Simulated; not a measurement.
# Two runs on Rh

System: Rh (3 atoms in the cell).
Method of run 1: DFT PBE, scalar-relativistic, plane waves, PAW, no spin polarisation.

The structure was made by a generator, so it may or may not be a known phase. Text and figures count atoms from 1; the logs count them from 0 in places.

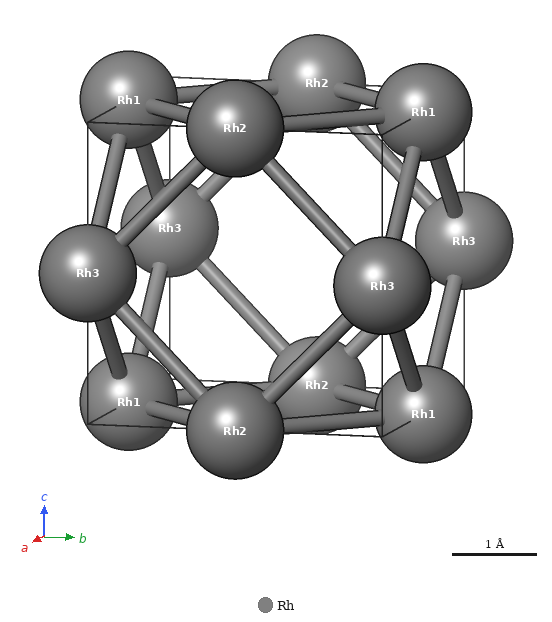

**Figure 1.** The structure as given in the input (ball-and-stick view of the cell of the calculation, seen slightly off an axis; atoms are numbered from 1 in the order of the input). An atom can appear more than once, as a periodic image. Near neighbours in the periodic cell (some may lie outside the picture): Rh has 8 Rh at 2.59 Å.

**The input, run 1**
```yaml
crystal:
  lattice:
    - [3.65923536, 0.0, 0.0]
    - [0.0, 3.65923536, 0.0]
    - [0.0, 0.0, 3.65923536]
  atoms:
    - { symbol: Rh, position: [0.5, 0.0, 0.0] }
    - { symbol: Rh, position: [0.0, 0.5, 0.0] }
    - { symbol: Rh, position: [0.0, 0.0, 0.5] }
basis:
  ecutwfc: 420
kpoints:
  mp_grid: { grid: [6, 6, 6] }
hamiltonian:
  xc: pbe
scf:
  occupations: { method: gaussian, width: 0.1 }
  lower_state_search: "off"
output:
  forces: true
  stress: true
  eigenvalues: true
```

Launched with:
```bash
dft run input.yaml --threads 1 --pin off --max-ram 2560MiB --backend cpu --events-out ev --progress --plain --runs-dir out
```

Hardware: 1 thread of Intel Xeon @ 2.70GHz, 189 GiB of memory available, shared host.

**Output, shortened to warnings, some set-up lines, iterations and results (run 1)**
```
Basis set: ecut = 420 eV, 949 PW (Γ), exchange–correlation on 50×50×50 points (8 copies of the dense FFT grid, shifted against one another)
Symmetry: 48 space group operations
k-points: 20 of 216
Initial density: superposition of atomic densities (neutral atoms: chi_scale 0, normalization atom), corrected by the library's trained network
[...]
SCF iter   1: F=—  HF=-19206.619532 eV  |F-HF|=—  |Δ(HF+E_count)|=         —  Δρ=1.94e-2  dr2=4.10e-2  ethr=1.77e-3  ⟨swp⟩=5.5  Hψ=2276  notcnv=0
SCF iter   2: F=—  HF=-19206.629936 eV  |F-HF|=—  |Δ(HF+E_count)|=   1.04e-2  Δρ=2.15e-2  dr2=6.91e-2  ethr=8.04e-5  ⟨swp⟩=2.0  Hψ=1296  notcnv=0
SCF iter   3: F=—  HF=-19206.614773 eV  |F-HF|=—  |Δ(HF+E_count)|=   1.52e-2  Δρ=2.92e-3  dr2=1.29e-3  ethr=8.04e-5  ⟨swp⟩=2.9  Hψ=1135  notcnv=0  defer=1
SCF iter   4: F=—  HF=-19206.614524 eV  |F-HF|=—  |Δ(HF+E_count)|=   2.48e-4  Δρ=3.37e-4  dr2=2.48e-5  ethr=2.52e-6  ⟨swp⟩=1.3  Hψ=683  notcnv=0  defer=1
SCF iter   5: F=—  HF=-19206.614508 eV  |F-HF|=—  |Δ(HF+E_count)|=   1.66e-5  Δρ=5.77e-5  dr2=5.10e-7  ethr=4.86e-8  ⟨swp⟩=2.2  Hψ=967  notcnv=0  defer=1
SCF iter   6: F=-19206.614508 eV  HF=-19206.614508 eV  |F-HF|=5.38e-10  |Δ(HF+E_count)|=   7.96e-7  Δρ=9.30e-6  dr2=1.44e-8  ethr=1.96e-10  ⟨swp⟩=7.0  Hψ=2812  notcnv=0
SCF 1 converged in 6 iterations: F = -19206.614508 eV  dr2 = 1.44e-8
SCF converged after 6 iterations
Free energy (F): -19206.614508 eV
Harris-Foulkes:  -19206.614508 eV  (|F-HF|=5.38e-10)
Internal energy: -19206.567645 eV  (E = F + TS)
E sigma→0 (E₀):  -19206.591077 eV
Entropy (-TS):   -0.046863 eV (-15.621 meV/atom)
Fermi energy:    17.813686 eV
--- Per-component energies (eV) ---
  E_band       = -466.749165
  E_kinetic    = 1720.111580
  E_local      = -5877.146534  (includes V_loc(G=0)·N_el)
  E_nonlocal   = 1069.298362
  E_hartree    = 2135.301731
  E_xc         = -663.667790
  E_vxc        = -832.885606  (∫ρ·V_xc dr)
  E_paw        = -10762.922262  (= ΣΔE_a)
  E_vpaw       = -816.727580  (= ΣTr[D̂ρ^β])
  E_aug_tail   = 0.002656  (compensation charges beyond the density's cutoff)
  E_ewald      = -6827.545387
  E_smearing   = -0.046863  (= −TS)
  E_closure    = 0.000000  (closes the sum)
  Σ components = -19206.614508   (vs F -19206.614508, Δ=0.00e0)
--- Forces (eV/Å), atoms counted from 1 ---
  atom   1  Rh     0.00000000    -0.00000000    -0.00000000
  atom   2  Rh     0.00000000    -0.00000000     0.00000000
  atom   3  Rh     0.00000000     0.00000000    -0.00000000
  max |Σ_I F_I| component: 6.57e-29 eV/Å
--- Stress (GPa, compression-positive) ---
        4.811364       0.000000       0.000000
        0.000000       4.811364       0.000000
        0.000000       0.000000       4.811364
  P = ⅓ Tr σ = 4.8114 GPa (48.114 kbar)
```

For run 2 the input was changed thus:
```diff
-    - [3.65923536, 0.0, 0.0]
-    - [0.0, 3.65923536, 0.0]
-    - [0.0, 0.0, 3.65923536]
+    - [3.6899685074, 0.0, 0.0]
+    - [0.0, 3.6899685074, 0.0]
+    - [0.0, 0.0, 3.6899685074]
-    - { symbol: Rh, position: [0.5, 0.0, 0.0] }
-    - { symbol: Rh, position: [0.0, 0.5, 0.0] }
-    - { symbol: Rh, position: [0.0, 0.0, 0.5] }
+    - { symbol: Rh, position: [0.5, 0.0, 0.0], spin: 1.0 }
+    - { symbol: Rh, position: [0.0, 0.5, 0.0], spin: 1.0 }
+    - { symbol: Rh, position: [0.0, 0.0, 0.5], spin: 1.0 }
+  populations: true
+magnetization:
+  spin_polarized: true
```

How does run 2 compare with run 1?

With the same functional and potentials, run 2 lies 9.9 meV per atom lower. The pressure goes from 4.81 to 0.14 GPa. The volume per atom goes from 16.33 to 16.75 Å³. With spin allowed, the absolute moment of the cell comes to 1.04 μB. The SCF takes 15 iterations against 6. The plane waves at Γ go from 949 to 1021. The two runs start from different initial densities, which also moves the count.

**Output, shortened to warnings, some set-up lines, iterations and results (run 2)**
```
Basis set: ecut = 420 eV, 1021 PW (Γ), exchange–correlation on 50×50×50 points (8 copies of the dense FFT grid, shifted against one another)
Symmetry: 48 space group operations
k-points: 20 of 216
Initial density: superposition of atomic densities (chi_scale 0.1, normalization cell)
[...]
SCF iter   1: F=—  HF=-19207.441985 eV  |F-HF|=—  |Δ(HF+E_count)|=         —  Δρ=7.17e-2 (↑7.17e-2 ↓2.77e-2)  dr2=3.58e0  dr2_m=4.49e-1  M=1.783 μB ∫|m|=1.798 μB  β_m=0.30  …
SCF iter   2: F=—  HF=-19206.880661 eV  |F-HF|=—  |Δ(HF+E_count)|=   5.61e-1  Δρ=4.85e-2 (↑4.85e-2 ↓1.95e-2)  dr2=1.30e0  dr2_m=2.74e-1  M=1.630 μB ∫|m|=1.656 μB  β_m=0.30  …
SCF iter   3: F=—  HF=-19206.566607 eV  |F-HF|=—  |Δ(HF+E_count)|=   3.14e-1  Δρ=2.19e-2 (↑1.84e-2 ↓2.19e-2)  dr2=4.25e-2  dr2_m=1.56e-1  M=1.538 μB ∫|m|=1.567 μB  β_m=0.30  …
SCF iter   4: F=—  HF=-19206.604633 eV  |F-HF|=—  |Δ(HF+E_count)|=   3.80e-2  Δρ=1.52e-2 (↑1.45e-2 ↓1.52e-2)  dr2=5.35e-3  dr2_m=9.91e-2  M=1.454 μB ∫|m|=1.485 μB  β_m=0.30  …
SCF iter   5: F=—  HF=-19206.618578 eV  |F-HF|=—  |Δ(HF+E_count)|=   1.39e-2  Δρ=1.18e-2 (↑1.16e-2 ↓1.18e-2)  dr2=4.21e-4  dr2_m=6.26e-2  M=1.390 μB ∫|m|=1.422 μB  β_m=0.30  …
[... 6 lines ...]
SCF iter  12: F=—  HF=-19206.644123 eV  |F-HF|=—  |Δ(HF+E_count)|=   3.10e-5  Δρ=1.15e-4 (↑1.15e-4 ↓9.65e-5)  dr2=1.80e-6  dr2_m=4.15e-6  M=1.022 μB ∫|m|=1.042 μB  β_m=0.96  …
SCF iter  13: F=—  HF=-19206.644126 eV  |F-HF|=—  |Δ(HF+E_count)|=   3.14e-6  Δρ=2.08e-5 (↑2.08e-5 ↓1.19e-5)  dr2=1.56e-7  dr2_m=7.93e-8  M=1.017 μB ∫|m|=1.037 μB  β_m=0.98  …
SCF iter  14: F=-19206.644126 eV  HF=-19206.644126 eV  |F-HF|=5.54e-9  |Δ(HF+E_count)|=   6.00e-8  Δρ=9.68e-6 (↑9.36e-6 ↓9.68e-6)  dr2=4.27e-8  dr2_m=1.71e-8  M=1.017 μB …
SCF iter  15: F=-19206.644126 eV  HF=-19206.644126 eV  |F-HF|=3.78e-10  |Δ(HF+E_count)|=   1.33e-8  Δρ=1.72e-6 (↑1.72e-6 ↓1.71e-6)  dr2=1.16e-8  dr2_m=1.24e-10  M=1.017 μB …
SCF 1 converged in 15 iterations: F = -19206.644126 eV  dr2 = 1.16e-8
SCF converged after 15 iterations
Magnetization: 1.0175 μB (26.0087 up, 24.9913 down)
Absolute magnetization: 1.0371 μB (∫|ρ↑−ρ↓|, with the PAW one-centre terms)
Spin contamination: 0.0055 ħ² per cell (⟨S²⟩ above its minimum at these occupations)
Per-site moments (μB) at R_I (Å): [(0.32666691401794523, 1.076295723503279), (0.3266669140179461, 1.076295723503279), (0.3266669140179454, 1.076295723503279)]
Free energy (F): -19206.644126 eV
Harris-Foulkes:  -19206.644126 eV  (|F-HF|=3.78e-10)
Internal energy: -19206.619493 eV  (E = F + TS)
E sigma→0 (E₀):  -19206.631809 eV
Entropy (-TS):   -0.024634 eV (-8.211 meV/atom)
Fermi energy:    17.206918 eV
--- Per-component energies (eV) ---
  E_band       = -493.216619
  E_kinetic    = 1717.873925
  E_local      = -5962.808602  (includes V_loc(G=0)·N_el)
  E_nonlocal   = 1069.252168
  E_hartree    = 2165.379572
  E_xc         = -662.804706
  E_vxc        = -831.695299  (∫ρ·V_xc dr)
  E_paw        = -10762.834598  (= ΣΔE_a)
  E_vpaw       = -816.607475  (= ΣTr[D̂ρ^β])
  E_aug_tail   = 0.002622  (compensation charges beyond the density's cutoff)
  E_ewald      = -6770.679872
  E_smearing   = -0.024634  (= −TS)
  E_closure    = -0.000000  (closes the sum)
  Σ components = -19206.644126   (vs F -19206.644126, Δ=0.00e0)
--- Forces (eV/Å), atoms counted from 1 ---
  atom   1  Rh    -0.00000000    -0.00000000     0.00000000
  atom   2  Rh     0.00000000     0.00000000     0.00000000
  atom   3  Rh     0.00000000    -0.00000000     0.00000000
  max |Σ_I F_I| component: 7.91e-29 eV/Å
--- Stress (GPa, compression-positive) ---
        0.135773       0.000000       0.000000
        0.000000       0.135773       0.000000
        0.000000       0.000000       0.135773
  P = ⅓ Tr σ = 0.1358 GPa (1.358 kbar)
--- Löwdin populations: 3 sites ---
  site symbol       q [e]    m [muB]
     0     Rh     16.9322     0.3420
     1     Rh     16.9322     0.3420
     2     Rh     16.9322     0.3420
  spilling = 0.003987 (of n_electrons = 51.000000)
```

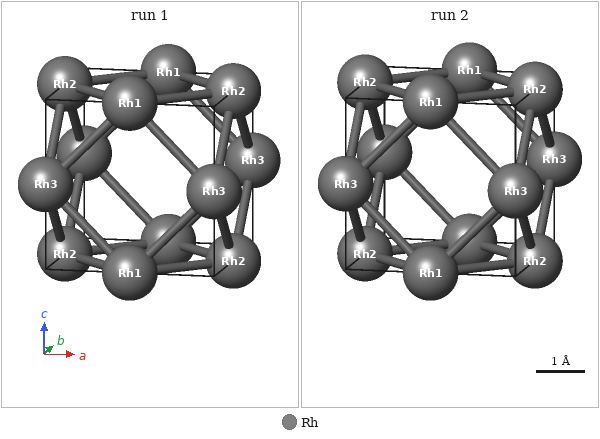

**Figure 2.** The two input geometries at one scale (ball-and-stick view of the cell of the calculation, seen slightly off an axis). No atom moves by more than 0.005 Å relative to the cell. The drawn cell changes as follows: a = b = c 3.659 → 3.690 Å (+0.8 %); the volume changes by +2.5 %. Among the contacts that change: Rh1–Rh2 2.587 → 2.609 Å.

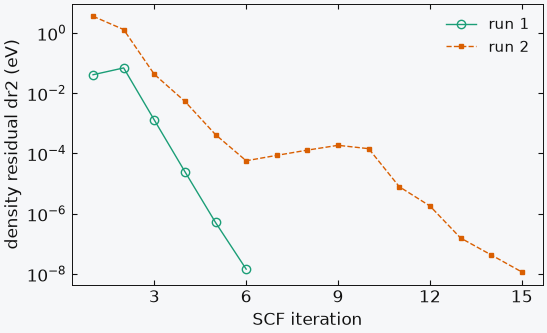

**Figure 3.** Convergence of the two runs: density residual dr2 against the SCF iteration. Run 1 takes 6 iterations in all, and run 2 takes 15.

**The two runs side by side**

| quantity | run 1 | run 2 |
| --- | --- | --- |
| outcome | converged | converged |
| free energy per atom (eV) | −6402.2048 | −6402.2147 |
| energy per atom, smearing taken to zero (eV) | −6402.1970 | −6402.2106 |
| gap on the mesh (eV) | 0.00 | 0.00 |
| pressure (GPa) | 4.81 | 0.14 |
| volume per atom (Å³) | 16.33 | 16.75 |
| largest force (eV/Å) | 0.000 | 0.000 |
| SCF iterations | 6 | 15 |
| irreducible k-points | 20 | 20 |
| plane waves at Γ | 949 | 1021 |
| net moment of the cell (μB) | – | 1.02 |
| absolute moment of the cell (μB) | – | 1.04 |
| wall time (shared host) | 1.5 s | 5.1 s |
